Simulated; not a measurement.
# CdS: a changed input and its effect

System: CdS (P2₁/m, 4 atoms in the cell).
Method of run A: DFT, r2SCAN, plane waves, PAW, no spin polarisation.

The structure was built on a prototype by a generator. The geometry comes from this level: r2SCAN (a point of a series of strains). Text and figures count atoms from 1; the logs count them from 0 in places.

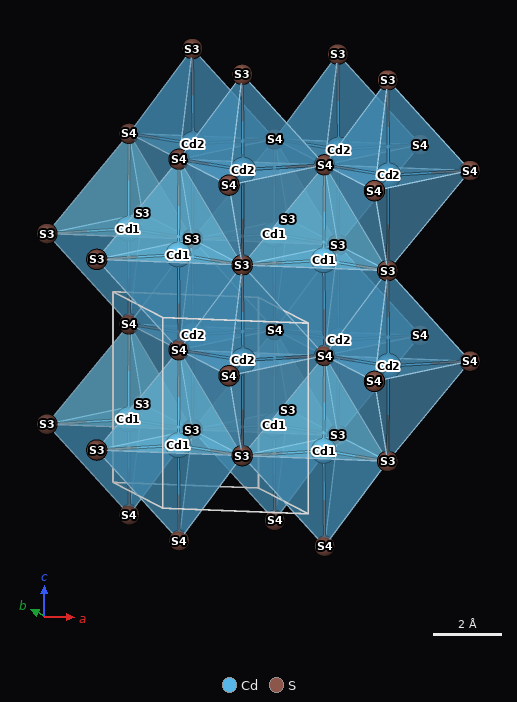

The structure (polyhedral view of the cell of the calculation, repeated 2 × 2 × 2, seen slightly off an axis; polyhedra are completed across the faces of the cell; atoms are numbered from 1 in the order of the input).

## The input, run A
```yaml
crystal:
  lattice:
    - [4.4085296658, -0.0678913569, 0.0]
    - [-2.2630604726, 3.8518443624, 0.0]
    - [0.0, 0.0, 5.7481181665]
  atoms:
    - { symbol: Cd, position: [0.3346351485, 0.6665815758, 0.25] }
    - { symbol: Cd, position: [0.6653648515, 0.3334184242, 0.75] }
    - { symbol: S, position: [0.6596241547, 0.3329732743, 0.25] }
    - { symbol: S, position: [0.3403758453, 0.6670267257, 0.75] }
kpoints:
  mp_grid: { grid: [6, 6, 4] }
  band_path:
    path:
      - [0.0, 0.0, 0.0]
      - [0.5, 0.0, 0.0]
      - [0.3333333333, 0.3333333333, 0.0]
      - [0.0, 0.0, 0.5]
      - [0.5, 0.0, 0.5]
      - [0.3333333333, 0.3333333333, 0.5]
      - [0.333333, 0.356771, 0.492187]
    npoints: 1
hamiltonian:
  xc: r2scan
scf:
  occupations: { method: fixed }
  n_extra_bands: 5
output:
  forces: true
  stress: true
  eigenvalues: true
```

Command:
```bash
dft run input.yaml --threads 4 --pin off --max-ram 3686MiB --backend cpu --events-out ev --progress --plain --runs-dir out
```

Hardware: 4 threads of an Arm (aarch64) CPU, shared host.

## Output, shortened to warnings, some set-up lines, iterations and results (run A)
```
Basis set: ecut = 500 eV, 2441 PW (Γ), exchange–correlation on 144×144×180 points (64 copies of the dense FFT grid, shifted against one another)
Symmetry: 4 space group operations
k-points: 60 of 144
Initial density: superposition of atomic densities (neutral atoms: chi_scale 0, normalization atom), corrected by the library's trained network
[...]
SCF iter   1: F=—  HF=-18350.888164 eV  |F-HF|=—  |Δ(HF+E_count)|=         —  Δρ=6.06e-3  dr2=1.75e-2  dr2_τ=3.40e-2  ethr=1.77e-3  ⟨swp⟩=4.9  Hψ=6319  notcnv=0  defer=180
SCF iter   2: F=—  HF=-18350.912351 eV  |F-HF|=—  |Δ(HF+E_count)|=   2.42e-2  Δρ=3.64e-3  dr2=6.53e-3  dr2_τ=9.33e-4  ethr=3.37e-5  ⟨swp⟩=3.2  Hψ=3804  notcnv=0  defer=180
SCF iter   3: F=—  HF=-18350.914713 eV  |F-HF|=—  |Δ(HF+E_count)|=   2.36e-3  Δρ=4.17e-4  dr2=1.13e-4  dr2_τ=1.86e-5  ethr=1.26e-5  ⟨swp⟩=2.0  Hψ=2219  notcnv=0  defer=180
SCF iter   4: F=—  HF=-18350.914810 eV  |F-HF|=—  |Δ(HF+E_count)|=   9.70e-5  Δρ=1.44e-4  dr2=1.48e-5  dr2_τ=8.25e-7  ethr=2.17e-7  ⟨swp⟩=2.0  Hψ=3414  notcnv=0  defer=160
SCF iter   5: F=—  HF=-18350.914830 eV  |F-HF|=—  |Δ(HF+E_count)|=   2.02e-5  Δρ=4.16e-5  dr2=1.43e-6  dr2_τ=4.45e-8  ethr=2.84e-8  ⟨swp⟩=2.0  Hψ=2881  notcnv=0  defer=60
SCF iter   6: F=—  HF=-18350.914831 eV  |F-HF|=—  |Δ(HF+E_count)|=   3.79e-7  Δρ=6.88e-6  dr2=1.12e-7  dr2_τ=5.29e-9  ethr=2.75e-9  ⟨swp⟩=2.2  Hψ=3019  notcnv=0  defer=60
SCF iter   7: F=-18350.914831 eV  HF=-18350.914831 eV  |F-HF|=5.72e-9  |Δ(HF+E_count)|=   2.49e-8  Δρ=2.49e-6  dr2=1.02e-8  dr2_τ=9.85e-10  ethr=1.92e-10  ⟨swp⟩=9.2  Hψ=8860  …
SCF 1 converged in 7 iterations: F = -18350.914831 eV  dr2 = 1.02e-8
NSCF: frozen V_eff on 7 k-points
SCF converged after 7 iterations
Free energy (F): -18350.914831 eV
Harris-Foulkes:  -18350.914831 eV  (|F-HF|=5.72e-9)
Internal energy: -18350.914831 eV  (E = F + TS)
E sigma→0 (E₀):  -18350.914831 eV
Fermi energy:    7.045825 eV
--- Per-component energies (eV) ---
  E_band       = -1051.028522
  E_kinetic    = 1223.872540
  E_local      = -7952.021508  (includes V_loc(G=0)·N_el)
  E_nonlocal   = 127.278976
  E_hartree    = 3660.715882
  E_xc         = -519.750942
  E_vxc        = -679.722163  (∫ρ·V_xc dr)
  E_paw        = -9432.774139  (= ΣΔE_a)
  E_vpaw       = -1135.008949  (= ΣTr[D̂ρ^β])
  E_aug_tail   = 0.000013  (compensation charges beyond the density's cutoff)
  E_vtau       = 43.137100  (kinetic-family band-sum trace: ∫τ·v_τ [+ j·A + Jᵃ·Aᵃ] dr)
  E_ewald      = -5456.886578
  E_core_change = -1.349075  (= ΣΔE_core)
  E_smearing   = -0.000000  (= −TS)
  E_closure    = 0.000000  (closes the sum)
  Σ components = -18350.914831   (vs F -18350.914831, Δ=0.00e0)
--- Forces (eV/Å), atoms counted from 1 ---
  atom   1  Cd    -0.00003823    -0.00006478     0.00000000
  atom   2  Cd     0.00003823     0.00006478     0.00000000
  atom   3  S     -0.00019378    -0.00009156     0.00000000
  atom   4  S      0.00019378     0.00009156     0.00000000
  max |Σ_I F_I| component: 2.71e-20 eV/Å
--- Stress (GPa, compression-positive) ---
       -0.028640       0.390433       0.000000
        0.390433       0.014872       0.000000
        0.000000       0.000000      -0.064607
  P = ⅓ Tr σ = -0.0261 GPa (-0.261 kbar)
```

For run B the input was changed thus:
```diff
-  xc: r2scan
+  xc: pbe
-  occupations: { method: fixed }
+  occupations: { method: fermi_dirac, width: 0.02 }
+  write_density: true
+  write_potential: true
+  elf: true
+  volumetric_format: npy
```

Predict how the results change.

The total energies belong to different methods, so their difference says nothing on which is more stable or more accurate. The gap on the mesh goes from 1.47 to 0.99 eV. The pressure goes from −0.03 to 1.41 GPa. The functional changes from r2SCAN to PBE. The SCF takes 6 iterations against 7. The default cutoff goes from 500 to 420 eV with the change. The plane waves at Γ go from 2441 to 1893.

## Output, shortened to warnings, some set-up lines, iterations and results (run B)
```
Basis set: ecut = 420 eV, 1893 PW (Γ), exchange–correlation on 60×60×80 points (8 copies of the dense FFT grid, shifted against one another)
Symmetry: 4 space group operations
k-points: 60 of 144
Initial density: superposition of atomic densities (neutral atoms: chi_scale 0, normalization atom), corrected by the library's trained network
[...]
SCF iter   1: F=—  HF=-18315.283283 eV  |F-HF|=—  |Δ(HF+E_count)|=         —  Δρ=7.81e-4  dr2=6.98e-4  ethr=1.77e-3  ⟨swp⟩=6.5  Hψ=7527  notcnv=0
SCF iter   2: F=—  HF=-18315.284619 eV  |F-HF|=—  |Δ(HF+E_count)|=   1.34e-3  Δρ=3.64e-4  dr2=7.39e-5  ethr=1.34e-6  ⟨swp⟩=3.3  Hψ=4793  notcnv=0  defer=22
SCF iter   3: F=—  HF=-18315.284843 eV  |F-HF|=—  |Δ(HF+E_count)|=   2.24e-4  Δρ=1.49e-4  dr2=1.21e-5  ethr=1.42e-7  ⟨swp⟩=2.0  Hψ=2894  notcnv=0  defer=22
SCF iter   4: F=—  HF=-18315.284883 eV  |F-HF|=—  |Δ(HF+E_count)|=   4.04e-5  Δρ=2.71e-5  dr2=7.88e-7  ethr=2.32e-8  ⟨swp⟩=2.0  Hψ=2881  notcnv=0  defer=22
SCF iter   5: F=—  HF=-18315.284884 eV  |F-HF|=—  |Δ(HF+E_count)|=   1.08e-6  Δρ=1.16e-5  dr2=1.84e-7  ethr=1.51e-9  ⟨swp⟩=2.0  Hψ=2857  notcnv=0  defer=22
SCF iter   6: F=-18315.284884 eV  HF=-18315.284884 eV  |F-HF|=3.76e-8  |Δ(HF+E_count)|=   1.70e-7  Δρ=3.45e-6  dr2=1.64e-8  ethr=1.92e-10  ⟨swp⟩=11.5  Hψ=12051  notcnv=0
SCF 1 converged in 6 iterations: F = -18315.284884 eV  dr2 = 1.64e-8
NSCF: frozen V_eff on 7 k-points
SCF converged after 6 iterations
Free energy (F): -18315.284884 eV
Harris-Foulkes:  -18315.284884 eV  (|F-HF|=3.76e-8)
Internal energy: -18315.284884 eV  (E = F + TS)
E sigma→0 (E₀):  -18315.284884 eV
Fermi energy:    7.827111 eV
--- Per-component energies (eV) ---
  E_band       = -996.417169
  E_kinetic    = 1223.054554
  E_local      = -7946.878561  (includes V_loc(G=0)·N_el)
  E_nonlocal   = 125.236688
  E_hartree    = 3655.928226
  E_xc         = -547.281621
  E_vxc        = -617.550990  (∫ρ·V_xc dr)
  E_paw        = -9368.457622  (= ΣΔE_a)
  E_vpaw       = -1092.134930  (= ΣTr[D̂ρ^β])
  E_aug_tail   = 0.000031  (compensation charges beyond the density's cutoff)
  E_ewald      = -5456.886578
  E_smearing   = -0.000000  (= −TS)
  E_closure    = 0.000000  (closes the sum)
  Σ components = -18315.284884   (vs F -18315.284884, Δ=0.00e0)
--- Forces (eV/Å), atoms counted from 1 ---
  atom   1  Cd    -0.00354218    -0.00030672     0.00000000
  atom   2  Cd     0.00354218     0.00030672     0.00000000
  atom   3  S      0.00086875     0.00021184     0.00000000
  atom   4  S     -0.00086875    -0.00021184     0.00000000
  max |Σ_I F_I| component: 4.34e-19 eV/Å
--- Stress (GPa, compression-positive) ---
        1.389410       0.390553       0.000000
        0.390553       1.430916       0.000000
        0.000000       0.000000       1.409142
  P = ⅓ Tr σ = 1.4098 GPa (14.098 kbar)
```

## The two runs side by side

| quantity | run A | run B |
| --- | --- | --- |
| outcome | converged | converged |
| free energy per atom (eV) | −4587.7287 | −4578.8212 |
| gap on the mesh (eV) | 1.47 | 0.99 |
| pressure (GPa) | −0.03 | 1.41 |
| largest force (eV/Å) | 0.000 | 0.004 |
| SCF iterations | 7 | 6 |
| irreducible k-points | 60 | 60 |
| plane waves at Γ | 2441 | 1893 |
| wall time (shared host) | 8.6 s | 3.7 s |
